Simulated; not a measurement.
# Run report: PtS2, band-structure calculation

System: PtS2 (I4/mcm, 6 atoms in the cell).
Method: DFT PBE, scalar-relativistic, plane waves, PAW, no spin polarisation.

The structure was made by a generator, so it may or may not be a known phase.

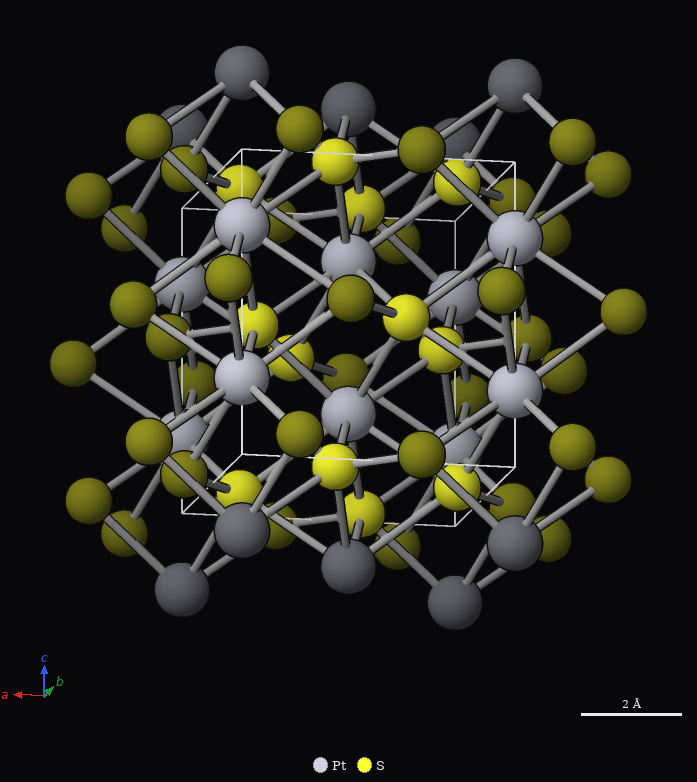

*The structure as given in the input (ball-and-stick view of the cell 2 times as large as that of the calculation, set on its symmetry axes, seen at an oblique angle; neighbours outside the cell are drawn fainter).*

Near neighbours in the crystal (not all of them lie inside the picture): Pt has 8 S at 2.72 Å; S has 4 Pt at 2.72 Å and 1 S at 2.07 Å.

## Input
```yaml
crystal:
  lattice:
    - [-2.8194719688, 2.8194719688, 3.1532204379]
    - [2.8194719688, -2.8194719688, 3.1532204379]
    - [2.8194719688, 2.8194719688, -3.1532204379]
  atoms:
    - { symbol: Pt, position: [0.75, 0.75, 0.0] }
    - { symbol: Pt, position: [0.25, 0.25, 0.0] }
    - { symbol: S, position: [0.6299162375, 0.1299162375, 0.759832475] }
    - { symbol: S, position: [0.3700837625, 0.8700837625, 0.240167525] }
    - { symbol: S, position: [0.8700837625, 0.6299162375, 0.5] }
    - { symbol: S, position: [0.1299162375, 0.3700837625, 0.5] }
basis:
  ecutwfc: 420
kpoints:
  mp_grid: { grid: [10, 10, 10] }
  band_path:
    path:
      - [[0.0, 0.0, 0.0], [0.0, 0.0, 0.5], [0.25, 0.25, 0.25], [0.0, 0.5, 0.0], [0.0, 0.0, 0.0], [0.5, 0.5, -0.5], [0.44987888, 0.55012112, -0.44987888]]
      - [[-0.44987888, 0.44987888, 0.44987888], [0.0, 0.0, 0.0]]
      - [[0.0, 0.0, 0.5], [-0.39975776, 0.39975776, 0.5]]
      - [[0.5, 0.5, -0.39975776], [0.5, 0.5, -0.5]]
    npoints: 14
hamiltonian:
  xc: pbe
scf:
  occupations: { method: gaussian, width: 0.1 }
  n_extra_bands: 15
output:
  forces: true
  stress: true
  eigenvalues: true
  populations: true
  dos: { projected: true, de: 0.02, nscf_kmesh: { grid: [12, 12, 12] } }
  bader: true
  write_density: true
  write_potential: true
  elf: true
  volumetric_format: npy
```

Command:
```bash
dft run input.yaml --threads 1 --pin off --max-ram 2048MiB --backend cpu --events-out ev --progress --plain --runs-dir out
```

## The program's output
```
scf.n_extra_bands = 15 over 30 filled bands (N_el = 60.0): the run solves 45 bands
Engine: dft, aarch64-unknown-linux-gnu
Pseudopotentials: kind: paw
Pseudopotential: Pt, paw, valence charge 18, recommended cutoff 420 eV (normal), Pt.paw
Pseudopotential: S, paw, valence charge 6, recommended cutoff 420 eV (normal), S.paw
Functional definition: PBE
  parameter kappa = 0.804
  parameter beta = 0.06672455060314922
  exchange = pbe_x(kappa = kappa, mu = beta*pi^2/3)
  correlation = pbe_c(beta = beta)
Crystal: 6 atoms, lattice volume = 100.265 Å³
Basis set: ecut = 420 eV, 1971 PW (Γ), exchange–correlation on 72×72×72 points (8 copies of the dense FFT grid, shifted against one another)
Bands: 45, of which v1, the nominal top of the filled ones, is band 30 counted from 1 (29 counted from 0)
Symmetry: 16 space group operations
Space group: I4/mcm (ITA 140), of the structure as read, at distance tolerance 4.6e-5 Å
k-points: 102 of 1000
Non-local potential: Pt, projectors of the file, l = 0: 3, l = 1: 2, l = 2: 2, l = 3: 1
Non-local potential: S, projectors of the file, l = 0: 2, l = 1: 2, l = 2: 2
PAW form: soft (Blöchl's): semilocal exchange-correlation on the pseudo side does not see the compensation charge
PAW one-centre angular grid: Pt, 590 points (default); XC on 64 Gauss nodes
PAW one-centre angular grid: S, 110 points (default); XC on 64 Gauss nodes
Initial density: superposition of atomic densities (neutral atoms: chi_scale 0, normalization atom), corrected by the library's trained network
Initial wavefunctions: pseudopotential atomic-orbital guess
Functional: x = pbe(κ = 0.804, μ = 0.2195149727645171), c = pbe(β = 0.06672455060314922)
SCF iter   1: F=—  HF=-28651.600980 eV  |F-HF|=—  |Δ(HF+E_count)|=         —  Δρ=5.57e-3  dr2=8.86e-3  ethr=1.77e-3  ⟨swp⟩=5.2  Hψ=19152  notcnv=0  defer=366
preconditioner: auto → Kerker (q_TF=auto, 2.505 Å⁻¹)  [metal: Δε(μ)=0.012 eV  Ē_g=11.152 eV  σ=0.100 eV  W_gap=0.06  n_scr=18 (ndim 8)  ℏωp=24.6 eV  f_vac=0.000  D(μ)=4.03/eV (n_scr^D=42)]
SCF iter   2: F=—  HF=-28651.601835 eV  |F-HF|=—  |Δ(HF+E_count)|=   8.55e-4  Δρ=3.06e-3  dr2=2.72e-3  ethr=1.48e-5  ⟨swp⟩=2.1  Hψ=6458  notcnv=0  defer=424
SCF iter   3: F=—  HF=-28651.602613 eV  |F-HF|=—  |Δ(HF+E_count)|=   7.78e-4  Δρ=4.44e-4  dr2=2.96e-4  ethr=4.53e-6  ⟨swp⟩=2.2  Hψ=5842  notcnv=0  defer=424
SCF iter   4: F=—  HF=-28651.602609 eV  |F-HF|=—  |Δ(HF+E_count)|=   3.95e-6  Δρ=2.23e-4  dr2=8.65e-5  ethr=4.93e-7  ⟨swp⟩=1.0  Hψ=3702  notcnv=0  defer=424
SCF iter   5: F=—  HF=-28651.602612 eV  |F-HF|=—  |Δ(HF+E_count)|=   2.38e-6  Δρ=4.56e-5  dr2=4.30e-6  ethr=1.44e-7  ⟨swp⟩=2.5  Hψ=5773  notcnv=0  defer=424
SCF iter   6: F=-28651.602611 eV  HF=-28651.602611 eV  |F-HF|=2.49e-8  |Δ(HF+E_count)|=   5.17e-7  Δρ=8.34e-6  dr2=9.61e-8  ethr=1.67e-10  ⟨swp⟩=12.1  Hψ=33036  notcnv=0
SCF 1 converged in 6 iterations: F = -28651.602611 eV  dr2 = 9.61e-8
  greatest PAW one-centre occupation: 1.000 electrons in one spin orbital (limit 2), on the Pt atom at site 1 (counted from 0), in its partial waves of l = 0
```

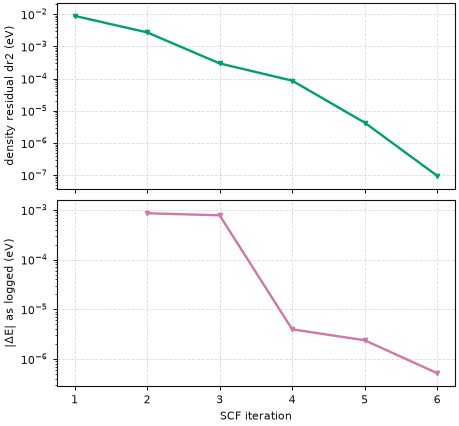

*Convergence of the self-consistent field: density residual dr2 and size of the energy change against the SCF iteration.*

The residual falls at every step.

```
NSCF: frozen V_eff on 130 k-points
NSCF: frozen V_eff on 163 k-points
SCF converged after 6 iterations
Free energy (F): -28651.602611 eV
Harris-Foulkes:  -28651.602611 eV  (|F-HF|=2.49e-8)
Internal energy: -28651.582560 eV  (E = F + TS)
E sigma→0 (E₀):  -28651.592585 eV
Entropy (-TS):   -0.020052 eV (-3.342 meV/atom)
Fermi energy:    12.688971 eV
--- Per-component energies (eV) ---
  E_band       = -487.875972
  E_kinetic    = 1698.300466
  E_local      = -4924.534920  (includes V_loc(G=0)·N_el)
  E_nonlocal   = 521.303111
  E_hartree    = 1882.583361
  E_xc         = -907.732988
  E_vxc        = -949.998998  (∫ρ·V_xc dr)
  E_paw        = -21310.236655  (= ΣΔE_a)
  E_vpaw       = -598.101427  (= ΣTr[D̂ρ^β])
  E_aug_tail   = 0.000412  (compensation charges beyond the density's cutoff)
  E_ewald      = -5611.265346
  E_smearing   = -0.020052  (= −TS)
  E_closure    = 0.000000  (closes the sum)
  Σ components = -28651.602611   (vs F -28651.602611, Δ=0.00e0)
--- Forces (eV/Å), atoms counted from 1 ---
  atom   1  Pt    -0.00000000     0.00000000     0.00000000
  atom   2  Pt    -0.00000000     0.00000000     0.00000000
  atom   3  S      0.00041199     0.00041199     0.00000000
  atom   4  S     -0.00041199    -0.00041199     0.00000000
  atom   5  S      0.00041199    -0.00041199     0.00000000
  atom   6  S     -0.00041199     0.00041199     0.00000000
  max |Σ_I F_I| component: 2.08e-17 eV/Å
--- Stress (GPa, compression-positive) ---
       -0.018301       0.000000       0.000000
        0.000000      -0.018301       0.000000
        0.000000       0.000000       0.028356
  P = ⅓ Tr σ = -0.0027 GPa (-0.027 kbar)
--- Band table (eV; the first three rows and the last of 102) ---
  k-point 0: bands = ["-85.0888", "-85.0872", "-39.4029", "-39.3479", "-39.3479", "-39.3452", "-39.3450", "-39.3450", "-4.0806", "-2.1109", "0.8153", "0.8153", "5.7099", "5.7670", "6.6377", "7.0456", "7.0456", "8.3077", "9.1379", "9.1648", "9.3701", "9.3701", "9.9408", "10.8140", "10.8140", "10.8412", "11.1570", "11.7568", "11.7568", "11.9464", "12.3280", "13.8688", "14.6686", "15.2633", "16.0753", "16.0753", "19.5729", "19.5729", "20.2234", "20.2833", "21.0515", "21.2775", "21.2775", "22.4730", "23.3309"]
  k-point 1: bands = ["-85.0888", "-85.0872", "-39.4029", "-39.3482", "-39.3479", "-39.3452", "-39.3450", "-39.3447", "-4.0222", "-2.1817", "0.8228", "0.8242", "5.3225", "5.8023", "6.6365", "7.0352", "7.6834", "8.2256", "9.0214", "9.1526", "9.1975", "9.2690", "9.8800", "10.6710", "10.9160", "10.9536", "11.5592", "11.6127", "11.9149", "11.9290", "12.4730", "14.0595", "14.4483", "14.7912", "16.0031", "16.2005", "19.5139", "19.9182", "20.3305", "20.3585", "20.6059", "21.1790", "21.5965", "22.0433", "23.9438"]
  k-point 2: bands = ["-85.0888", "-85.0872", "-39.4030", "-39.3488", "-39.3479", "-39.3451", "-39.3450", "-39.3441", "-3.8571", "-2.3485", "0.7351", "0.8476", "4.9914", "6.0070", "6.6322", "7.0102", "8.0329", "8.4072", "8.5998", "9.0850", "9.1069", "9.3681", "9.6959", "10.6481", "10.9107", "11.1643", "11.3289", "11.8963", "12.0691", "12.2570", "12.7971", "14.0424", "14.3344", "14.7022", "15.8185", "16.0053", "19.3000", "19.4836", "20.3112", "20.7049", "20.9106", "21.2585", "21.5025", "21.9588", "23.9093"]
  k-point 101: bands = ["-85.0888", "-85.0873", "-39.4035", "-39.3503", "-39.3503", "-39.3448", "-39.3427", "-39.3427", "-3.1156", "-2.7445", "0.5782", "0.5782", "4.8739", "5.5342", "6.6043", "6.6043", "7.1436", "7.2523", "8.4882", "9.5271", "9.5271", "10.1987", "10.2851", "10.3837", "10.4038", "12.0137", "12.0137", "12.0448", "12.0458", "12.9272", "12.9272", "13.2572", "15.5912", "15.5912", "16.2020", "18.5209", "19.6582", "19.8808", "19.8808", "20.1725", "20.6324", "20.6324", "20.9027", "21.7766", "22.7168"]
--- Löwdin populations: 6 sites ---
  site symbol       q [e]
     0     Pt     17.6620
     1     Pt     17.6620
     2      S      6.0350
     3      S      6.0350
     4      S      6.0350
     5      S      6.0350
  spilling = 0.008932 (of n_electrons = 60.000000)
--- Bader charges: 6 sites ---
  site symbol  charge [e]  shift [e]
     0     Pt      0.2112     0.0000
     1     Pt      0.2112     0.0000
     2      S     -0.1056     0.0000
     3      S     -0.1056     0.0000
     4      S     -0.1056     0.0000
     5      S     -0.1056     0.0000
  estimated error of the sums over rays = 2.8e-4 e
```

## File bader_charges.tsv
```
# site	symbol	x_ang	y_ang	z_ang	partial_charge_e	electrons	volume_ang3	relative_density_drop	shared_charge_e	partial_wave_shift_e
# quadrature_error_electrons = 2.8e-4
0	Pt	0.0000	0.0000	4.7298	0.21124	77.78876	17.87	-	0.21124	0.00002
1	Pt	0.0000	0.0000	1.5766	0.21124	77.78876	17.87	-	0.21124	0.00002
2	S	0.7326	3.5521	0.0000	-0.10563	16.10563	16.13	-	-0.10563	0.00001
3	S	2.0869	-0.7326	3.1532	-0.10561	16.10561	16.13	-	-0.10561	0.00001
4	S	0.7326	2.0869	3.1532	-0.10562	16.10562	16.13	-	-0.10562	0.00001
5	S	2.0869	0.7326	0.0000	-0.10562	16.10562	16.13	-	-0.10562	0.00001
```

## File populations.tsv
```
# site	symbol	l	j	q
# orbitals = lowdin
# n_electrons = 60.000000
# spilling = 0.008932
0	Pt	0_5S	-	1.992717
0	Pt	0_6S	-	0.729953
0	Pt	1_5P	-	5.998082
0	Pt	2_5D	-	8.941235
1	Pt	0_5S	-	1.992717
1	Pt	0_6S	-	0.729953
1	Pt	1_5P	-	5.998082
1	Pt	2_5D	-	8.941235
2	S	0_3S	-	1.869949
2	S	1_3P	-	4.165074
3	S	0_3S	-	1.869949
3	S	1_3P	-	4.165074
4	S	0_3S	-	1.869949
4	S	1_3P	-	4.165074
5	S	0_3S	-	1.869949
5	S	1_3P	-	4.165074
```

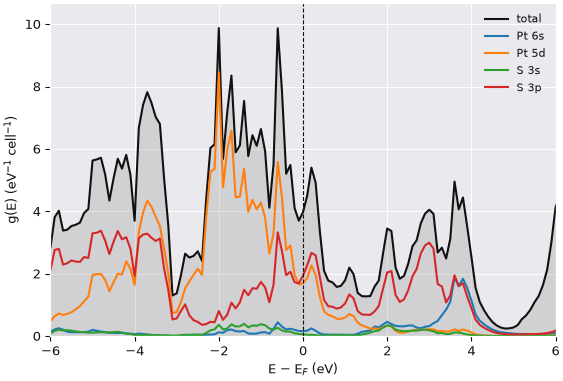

*Density of states (projected on Löwdin-orthogonalised atomic shells), with energies from the Fermi level.*

There are states at the Fermi level: a metal at this level of theory.

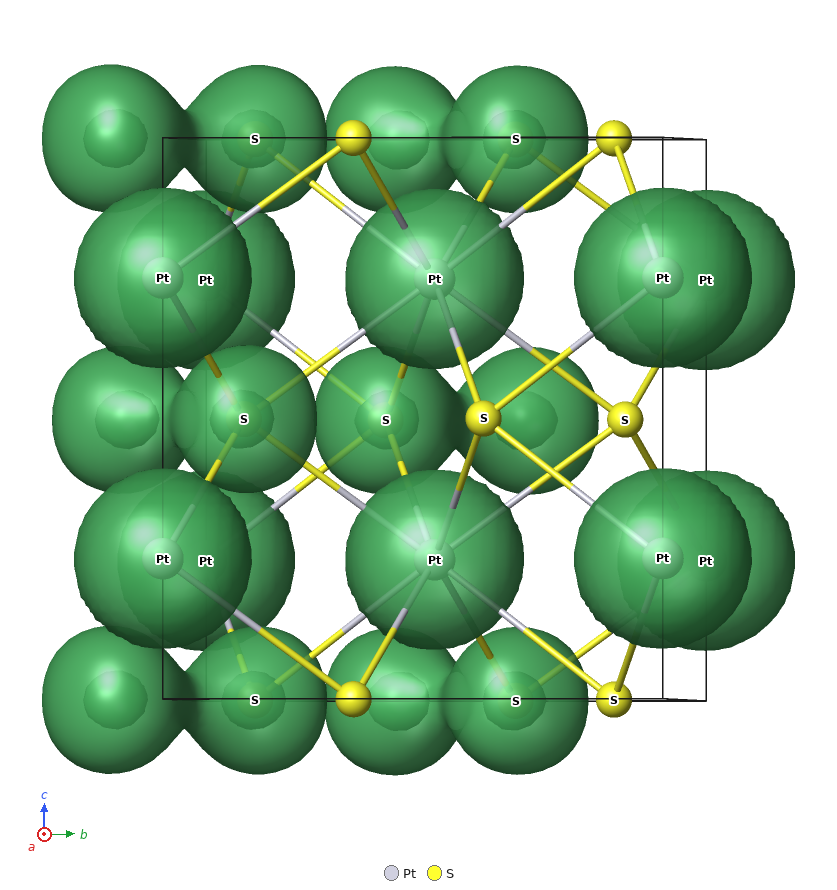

*Isosurface of the valence pseudo-density at 0.8 e/Å³ (green), seen at an oblique angle. Sticks mark near contacts. The outline is the cell set on symmetry axes.*

At this value the density breaks into separate islands; it holds about 60 % of the electrons treated as valence (semicore included). It is pinched off along the Pt–S (2.72 Å) contacts. On the grid the lowest density along these lines, outside the cores, is 0.98 e/Å³ (S–S, 2.07 Å) and 0.34 e/Å³ (Pt–S, 2.72 Å). In a PAW calculation such maps are meaningful between the atoms, not at the nuclei.

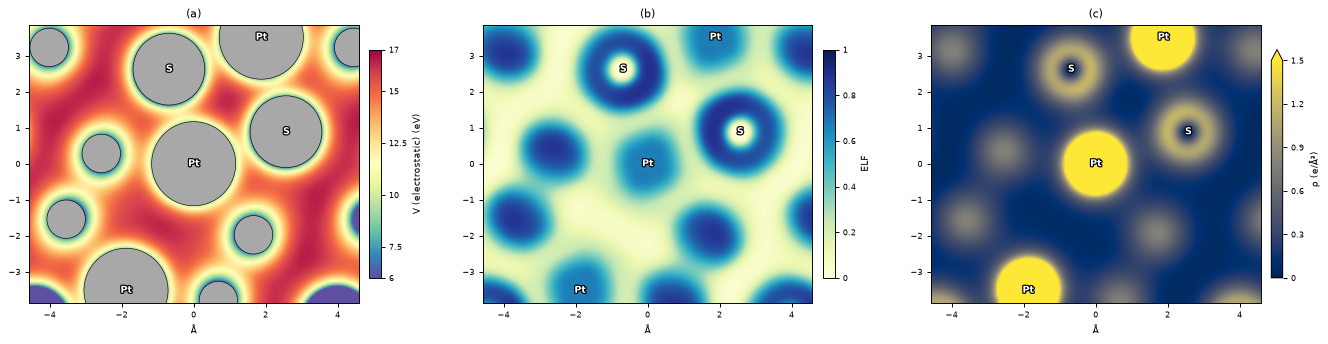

*(a) electrostatic potential (local pseudopotential plus Hartree) felt by an electron; (b) electron localisation function; (c) valence electron density on the (111) plane of the conventional cell. Grey discs, where drawn, cover atomic cores.*

The plane passes through Pt and S nuclei. Pt–S (2.72 Å): ρ at the midpoint is about 0.34 e/Å³; the ELF peaks at about 0.90 in the valence shell of S, 0.8 Å from its nucleus, and drops to about 0.25 between the two atoms. Away from the nuclei the density in this plane falls to 0.06 e/Å³ at its lowest. The strong features right at Pt lie inside the PAW spheres (semicore, d or f shells) and say nothing about bonding. Outside the cores the potential energy rises away from the atoms and is highest about 1.8 Å from the nearest atoms; outside the discs it spans about 10 eV, and its zero is arbitrary.

## Key numbers

```csv
quantity,value
outcome,converged
space group (tolerance 0.01 Å),I4/mcm (140)
electrons treated,60
free energy,−28651.6026 eV
Fermi energy,12.689 eV
gap on the k-point mesh,none (metallic)
pressure,0.00 GPa
largest force (length of the vector),0.001 eV/Å
hardware,"1 thread of Arm Neoverse V2, 24 GiB of memory available, shared host"
wall time,95 s
peak memory,0.7 GiB
```

## Notes

Spin–orbit coupling is left out, which matters for Pt.
